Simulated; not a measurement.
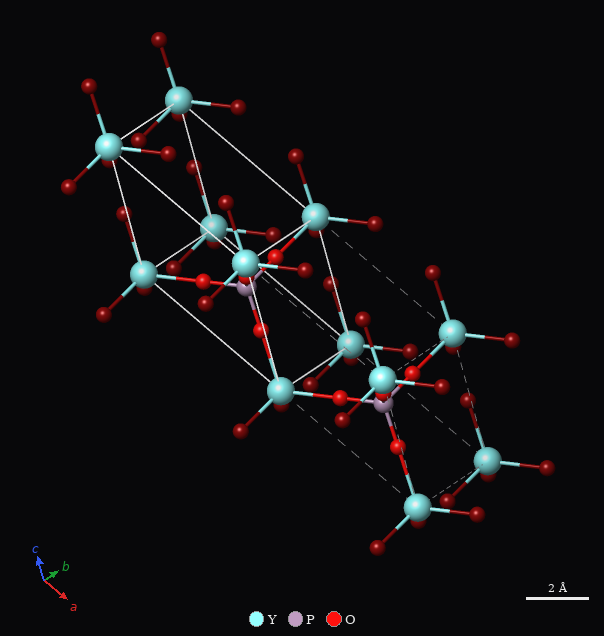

We look at a ball-and-stick model of the crystal slightly off an axis. The drawing covers 2×1×1 cells, and the solid lines enclose one simulation cell. Outside the box, the atoms bonded to those within are drawn, in fainter colours.

Input used:
```yaml
crystal:
  lattice:
    - [-2.971205655, 2.971205655, 4.2113188166]
    - [2.971205655, -2.971205655, 4.2113188166]
    - [2.971205655, 2.971205655, -4.2113188166]
  atoms:
    - { symbol: "Y", position: [0.0, 0.0, 0.0] }
    - { symbol: P, position: [0.75, 0.25, 0.5] }
    - { symbol: O, position: [-0.1456908966, 0.5656068193, 0.7097597143] }
    - { symbol: O, position: [0.8558471051, 0.1445493892, 0.2902402857] }
    - { symbol: O, position: [0.8554506108, 1.1456908966, 0.7112977159] }
    - { symbol: O, position: [0.4343931807, 0.1441528949, 0.2887022841] }
kpoints:
  mp_grid: { grid: [8, 8, 8] }
  band_path:
    path:
      - [0.0, 0.0, 0.0]
      - [0.0, 0.0, 0.5]
      - [0.25, 0.25, 0.25]
      - [0.0, 0.5, 0.0]
      - [0.5, 0.5, -0.5]
      - [0.3744426334, 0.6255573666, -0.3744426334]
      - [-0.3744426334, 0.3744426334, 0.3744426334]
      - [-0.2488852669, 0.2488852669, 0.5]
      - [0.5, 0.5, -0.2488852669]
    npoints: 1
hamiltonian:
  xc: r2scan
  dispersion: rvv10
scf:
  occupations: { method: fermi_dirac, width: 0.03 }
  n_extra_bands: 5
output:
  forces: true
  stress: true
  eigenvalues: true
```
Run as:
```sh
dft run input.yaml --threads 2 --pin off --max-ram 2211MiB --backend cpu --events-out ev --progress --plain --runs-dir out
```

Calculation details: DFT, r2SCAN+rVV10, plane waves, PAW; E_cut = 500 eV, an 8×8×8 grid in reciprocal space, Fermi-Dirac smearing of 0.03 eV, no spin polarisation.

> What is the band gap, if any?

An insulator at this level, with a gap of 5.11 eV, indirect, though the smallest direct gap is only 2 meV larger.

> What pressure does the calculation give for this cell?

The computed pressure is 0.0 GPa, close to zero.

The cell started as a structure type filled with these elements by a generator (whether the compound takes this form wasn't checked). Earlier steps of the study may have refined or changed the cell and positions. It was the input of a calculation with the program.

Run time: the r2SCAN+rVV10 single point behind this (6 atoms in its input) took 39 s of wall time on 2 threads of Arm Neoverse V2, with a peak memory of 1 GiB. The host was shared with other jobs. The program was a development build.
